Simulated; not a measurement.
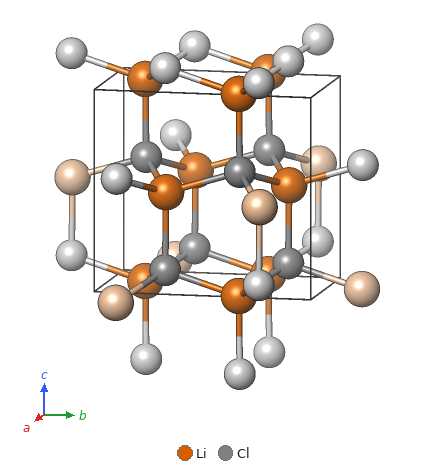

Crystal structure, ball-and-stick style, seen slightly off an axis. The parallelepiped is the conventional unit cell. Atoms just outside the outline that bond to atoms inside are added, in fainter colours.

LiCl, space group Cmc2_1 (No. 36), a = 4.089 Å, b = 6.745 Å, c = 6.224 Å, α = 90.00°, β = 90.00°, γ = 90.00°. Starting structure: a structure type filled with these elements by a generator (whether the compound takes this form wasn't checked). The cell was then strained or its atoms displaced on purpose. The program was used for an electronic-structure calculation on it.

This one geometry was computed with an electronic-structure code (DFT, plane waves, PAW) at three levels of theory: HSE06, r2SCAN and PBE. It was relaxed with r2SCAN and then strained.

How does the band gap change with the level of theory?

Answer. PBE: a gap of 5.80 eV, direct; r2SCAN: a gap of 6.45 eV, direct; HSE06: a gap of 7.12 eV, direct.

Collect the results in a table.

Answer.
| level | cutoff (eV) | k-mesh of the run's cell | gap (eV) | pressure (GPa) |
| --- | --- | --- | --- | --- |
| HSE06 | 420 | 6×6×4 | 7.12 | -1.0 |
| r2SCAN | 500 | 12×12×4 | 6.45 | -1.2 |
| PBE | 420 | 12×12×4 | 5.80 | -0.5 |

Gaps are taken on the k-mesh, the band path or extra points of each run.

Wall time of the runs with 4 atoms in the input: PBE single point, 5.4 s; r2SCAN single point, 14 s; HSE06 single point, 69 s. They ran on 4 threads of Arm Neoverse V1. Launch command: `dft run input.yaml --threads 4 --pin off --max-ram 4608MiB --backend cpu --events-out ev --progress --plain --runs-dir out`. Each time covers all that its run computed. The hosts were shared with other jobs. The program was a development build.
